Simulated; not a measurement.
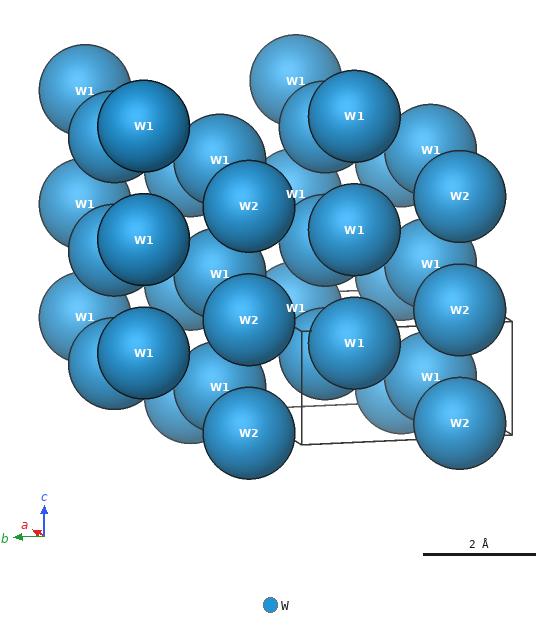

**Figure 1.** The input geometry of run A (spheres-only view of the cell 2 times as large as that of the calculation, set on its symmetry axes, repeated 1 × 2 × 3, seen at an oblique angle; atoms are numbered from 1 in the order of the input).

## W: one change and its effect

System: W (I4₁/amd, 2 atoms in the cell).
Method of run A: DFT, PBE, norm-conserving pseudopotentials, the program's default files, scalar-relativistic, no spin polarisation.

Text and figures count atoms from 1; the logs count them from 0 in places.

Input file, run A:
```yaml
crystal:
  lattice:
    - [-1.9602770837, 1.9602770837, 1.0315968386]
    - [1.9602770837, -1.9602770837, 1.0315968386]
    - [1.9602770837, 1.9602770837, -1.0315968386]
  atoms:
    - { symbol: W, position: [-0.375, -0.125, -0.25] }
    - { symbol: W, position: [0.375, 0.125, 0.25] }
kpoints:
  mp_grid: { grid: [16, 16, 16] }
scf:
  occupations: { method: fermi_dirac, width: 0.05 }
hamiltonian:
  xc: pbe
  pseudopotentials: { kind: nc }
output:
  forces: true
  stress: true
  eigenvalues: true
```

Launched with:
```bash
dft run input.yaml --threads 1 --pin off --max-ram 2048MiB --backend cpu --events-out ev --progress --plain --runs-dir out
```

Hardware: 1 thread of Intel Xeon @ 2.90GHz (Ice Lake), 64 GiB of memory available, shared host.

Output, shortened to warnings, some set-up lines, iterations and results (run A):
```
Basis set: ecut = 1006.821291 eV, 1141 PW (Γ), exchange–correlation on 64×64×64 points (8 copies of the dense FFT grid, shifted against one another)
Symmetry: 16 space group operations
k-points: 349 of 4096
Initial density: superposition of atomic densities (chi_scale 0.1, normalization cell)
[...]
SCF iter   1: F=—  HF=-4097.420485 eV  |F-HF|=—  |Δ(HF+E_count)|=         —  Δρ=7.04e-2  dr2=2.67e-1  ethr=3.10e-3  ⟨swp⟩=7.5  Hψ=39405  notcnv=0
SCF iter   2: F=—  HF=-4097.345353 eV  |F-HF|=—  |Δ(HF+E_count)|=   7.51e-2  Δρ=4.06e-2  dr2=9.33e-2  ethr=9.53e-4  ⟨swp⟩=2.0  Hψ=10212  notcnv=0  defer=23
SCF iter   3: F=—  HF=-4097.305005 eV  |F-HF|=—  |Δ(HF+E_count)|=   4.03e-2  Δρ=2.18e-3  dr2=1.92e-4  ethr=3.33e-4  ⟨swp⟩=3.1  Hψ=12475  notcnv=0  defer=31
SCF iter   4: F=—  HF=-4097.304995 eV  |F-HF|=—  |Δ(HF+E_count)|=   9.39e-6  Δρ=7.35e-4  dr2=1.28e-5  ethr=6.86e-7  ⟨swp⟩=2.8  Hψ=12300  notcnv=0  defer=31
SCF iter   5: F=—  HF=-4097.304998 eV  |F-HF|=—  |Δ(HF+E_count)|=   2.82e-6  Δρ=5.64e-5  dr2=8.88e-8  ethr=3.57e-10  ⟨swp⟩=8.3  Hψ=42198  notcnv=0
SCF iter   6: F=-4097.304998 eV  HF=-4097.304998 eV  |F-HF|=1.45e-9  |Δ(HF+E_count)|=   1.21e-8  Δρ=1.34e-5  dr2=4.49e-9  ethr=3.17e-10  ⟨swp⟩=3.1  Hψ=27391  notcnv=0
SCF 1 converged in 6 iterations: F = -4097.304998 eV  dr2 = 4.49e-9
SCF converged after 6 iterations
Free energy (F): -4097.304998 eV
Harris-Foulkes:  -4097.304998 eV  (|F-HF|=1.45e-9)
Internal energy: -4097.298071 eV  (E = F + TS)
E sigma→0 (E₀):  -4097.301534 eV
Entropy (-TS):   -0.006927 eV (-3.464 meV/atom)
Fermi energy:    47.138797 eV
--- Per-component energies (eV) ---
  E_band       = 453.547670
  E_kinetic    = 1265.315324
  E_local      = -1317.196630  (includes V_loc(G=0)·N_el)
  E_nonlocal   = 705.944937
  E_hartree    = 238.467538
  E_xc         = -945.187335
  E_vxc        = -677.450715  (∫ρ·V_xc dr)
  E_ewald      = -4044.641905
  E_smearing   = -0.006927  (= −TS)
  E_closure    = 0.000000  (closes the sum)
  Σ components = -4097.304998   (vs F -4097.304998, Δ=0.00e0)
--- Forces (eV/Å), atoms counted from 1 ---
  atom   1  W      0.00000000    -0.00000000     0.00000000
  atom   2  W      0.00000000     0.00000000     0.00000000
  max |Σ_I F_I| component: 0.00e0 eV/Å
--- Stress (GPa, compression-positive) ---
      942.914005       0.000000       0.000000
        0.000000     942.914005      -0.000000
       -0.000000       0.000000     942.546851
  P = ⅓ Tr σ = 942.7916 GPa (9427.916 kbar)
```

The input of run B differs as follows (lines with − go, lines with + come):
```diff
-  pseudopotentials: { kind: nc }
+  pseudopotentials: { kind: paw, partial_waves: polarizable }
```

What does this change do to the results?

The total energies belong to different models, so their difference says nothing on which is more stable or more accurate. The pressure goes from 942.79 to 934.20 GPa. The SCF takes 7 iterations against 6. The default cutoff goes from 1006.8 to 420 eV with the change. The plane waves at Γ go from 1141 to 311. On the same kind of shared host run B took about 0.37 times as long. The two runs start from different initial densities, which also moves the count.

Output, shortened to warnings, some set-up lines, iterations and results (run B):
```
Basis set: ecut = 420 eV, 311 PW (Γ), exchange–correlation on 40×40×40 points (8 copies of the dense FFT grid, shifted against one another)
Symmetry: 16 space group operations
k-points: 349 of 4096
Initial density: superposition of atomic densities (neutral atoms: chi_scale 0, normalization atom), corrected by the library's trained network
[...]
SCF iter   1: F=—  HF=-20742.054888 eV  |F-HF|=—  |Δ(HF+E_count)|=         —  Δρ=2.89e-1  dr2=7.17e0  ethr=1.77e-3  ⟨swp⟩=6.0  Hψ=34450  notcnv=0
SCF iter   2: F=—  HF=-20740.005438 eV  |F-HF|=—  |Δ(HF+E_count)|=    2.05e0  Δρ=1.70e-1  dr2=2.48e0  ethr=1.77e-3  ⟨swp⟩=3.1  Hψ=15378  notcnv=0  defer=23
SCF iter   3: F=—  HF=-20738.982851 eV  |F-HF|=—  |Δ(HF+E_count)|=    1.02e0  Δρ=5.81e-3  dr2=2.02e-3  ethr=1.77e-3  ⟨swp⟩=3.3  Hψ=14228  notcnv=0  defer=23
SCF iter   4: F=—  HF=-20738.983460 eV  |F-HF|=—  |Δ(HF+E_count)|=   6.09e-4  Δρ=1.38e-3  dr2=1.81e-4  ethr=7.21e-6  ⟨swp⟩=2.4  Hψ=15090  notcnv=0  defer=27
SCF iter   5: F=—  HF=-20738.983400 eV  |F-HF|=—  |Δ(HF+E_count)|=   6.03e-5  Δρ=1.94e-4  dr2=1.46e-6  ethr=6.46e-7  ⟨swp⟩=2.0  Hψ=10923  notcnv=0  defer=27
SCF iter   6: F=—  HF=-20738.983383 eV  |F-HF|=—  |Δ(HF+E_count)|=   1.66e-5  Δρ=1.94e-5  dr2=1.37e-8  ethr=3.57e-10  ⟨swp⟩=8.3  Hψ=33049  notcnv=0
SCF iter   7: F=-20738.983383 eV  HF=-20738.983383 eV  |F-HF|=7.28e-12  |Δ(HF+E_count)|=   8.09e-9  Δρ=6.30e-7  dr2=2.32e-11  ethr=4.89e-11  ⟨swp⟩=2.0  Hψ=21154  notcnv=0
SCF 1 converged in 7 iterations: F = -20738.983383 eV  dr2 = 2.32e-11
SCF converged after 7 iterations
Free energy (F): -20738.983383 eV
Harris-Foulkes:  -20738.983383 eV  (|F-HF|=7.28e-12)
Internal energy: -20738.976558 eV  (E = F + TS)
E sigma→0 (E₀):  -20738.979970 eV
Entropy (-TS):   -0.006825 eV (-3.412 meV/atom)
Fermi energy:    47.332817 eV
--- Per-component energies (eV) ---
  E_band       = 459.324969
  E_kinetic    = 1024.954935
  E_local      = -276.931056  (includes V_loc(G=0)·N_el)
  E_nonlocal   = 33.280192
  E_hartree    = 234.069633
  E_xc         = -564.868256
  E_vxc        = -518.454383  (∫ρ·V_xc dr)
  E_paw        = -17144.839966  (= ΣΔE_a)
  E_vpaw       = -271.663839  (= ΣTr[D̂ρ^β])
  E_aug_tail   = -0.000135  (compensation charges beyond the density's cutoff)
  E_ewald      = -4044.641905
  E_smearing   = -0.006825  (= −TS)
  E_closure    = 0.000000  (closes the sum)
  Σ components = -20738.983383   (vs F -20738.983383, Δ=0.00e0)
--- Forces (eV/Å), atoms counted from 1 ---
  atom   1  W      0.00000000     0.00000000     0.00000000
  atom   2  W      0.00000000     0.00000000     0.00000000
  max |Σ_I F_I| component: 0.00e0 eV/Å
--- Stress (GPa, compression-positive) ---
      934.203456       0.000000      -0.000000
        0.000000     934.203456      -0.000000
        0.000000       0.000000     934.183401
  P = ⅓ Tr σ = 934.1968 GPa (9341.968 kbar)
```

The two runs side by side:

```tsv
quantity	run A	run B
outcome	converged	converged
free energy per atom (eV)	−2048.6525	−10369.4917
energy per atom, smearing taken to zero (eV)	−2048.6508	−10369.4900
pressure (GPa)	942.79	934.20
largest force (eV/Å)	0.000	0.000
SCF iterations	6	7
irreducible k-points	349	349
plane waves at Γ	1141	311
wall time (shared host)	18 s	6.6 s
```

For both runs: Spin–orbit coupling is left out, which matters for W. For run A: The cell is under a pressure of 943 GPa at this level, so it is not at its volume of zero pressure. For run B: The cell is under a pressure of 934 GPa at this level, so it is not at its volume of zero pressure.
